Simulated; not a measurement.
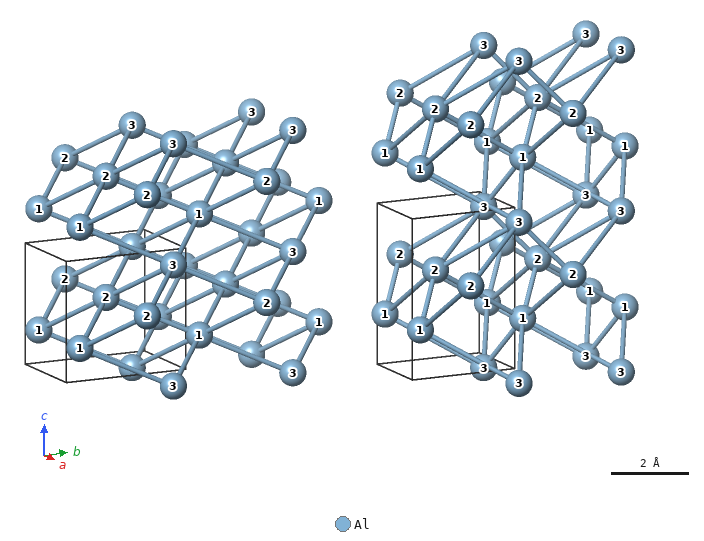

Two geometries of solid Al (built on the trigonal selenium_152 type) (coarse preliminary run), drawn at one scale. One is the start of a relaxation, the other its converged end. Style: ball-and-stick. Shown: the cell of the calculation, repeated 2 × 2 × 2 with one cell outlined, from a free direction.

Theory: DFT PBEsol, scalar-relativistic, plane waves, PAW. Set-up: plane-wave cutoff 420 eV; k-point mesh 6 × 6 × 4; occupations gaussian; smearing width 0.1 eV; no spin polarisation; cell and atoms relaxed; force threshold 0.04 eV/Å; at most 70 steps.

Q: Which one is relaxed?

A: The left one is the relaxed one. Case: trigonal selenium type (P3_121, No. 152). The largest moves relative to the cell, 0.47 Å, are those of Al1, Al2 and Al3. Al2 goes along +b. The drawn cell changes as follows: a = b 3.716 → 4.338 Å (+16.7 %), c 4.216 → 3.171 Å (−24.8 %); the volume changes by +2.5 %. Among the contacts that change: Al1–Al2 2.020 → 2.719 Å, Al1–Al2 (another image) 2.924 → 2.718 Å. Bond angles that change, for instance: Al2–Al1–Al3 103.1° → 74.1°, Al2–Al1–Al2 78.9° → 105.9°, Al2–Al1–Al3 99.0° → 74.1°. The space group (tolerance 0.01 Å) goes from P3_121 (No. 152) to R-3m (No. 166). After 11 accepted moves (14 points after the start) the energy has fallen by 1838 meV per atom. Largest force component: 9.4 eV/Å at the start, 0.00031 eV/Å at the end. Pressure: 41.93 GPa at the start and 0.01 GPa at the end. The line search rejected the trial step at point 9 of the run, counted from 0. The SCF was repeated twice at an unchanged geometry on a basis and grid sized afresh for the cell, which shifted the energy by 7.7 meV per atom at most. The run took about 20 core-seconds on a shared host.

Limits of the set-up: the k-point mesh may be coarse for a cell with partly filled bands.
